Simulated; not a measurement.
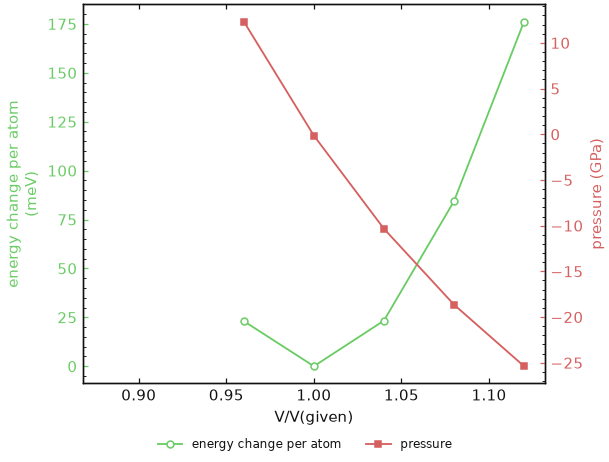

The figure shows the energy change per atom and pressure against V/V(given) for W, space group Fm-3m (No. 225).

Cell as given: a = 2.855 Å, b = 2.855 Å, c = 2.855 Å, α = 60.00°, β = 60.00°, γ = 60.00°; 1 atom.

Method: plane-wave DFT, scalar-relativistic PAW made under PBE with cores redone for the functional, no dispersion; the given relaxed cell is scaled uniformly, energy at zero smearing counts from the unscaled cell, pressure at the given Fermi-Dirac smearing is positive in compression. Level: PBE, no spin polarisation.

| setting | value |
| --- | --- |
| wave cutoff | 420 eV |
| smearing width | 0.1 eV |
| k mesh | 22×22×22 |

V(given) is 16.46 Å³/atom.

The points at V/V(given) 0.88 and 0.92 are left out of the plot. What values does the calculation give there?

```csv
V/V(given),energy change per atom (meV),pressure (GPa)
0.88,253,46.40
0.92,103,27.64
```

Run times: 7 timed runs behind this (PBE equation of state) needed 4.9 to 6.2 s of wall time each (median 6 s), on one thread (processor not recorded). The program was a development build.
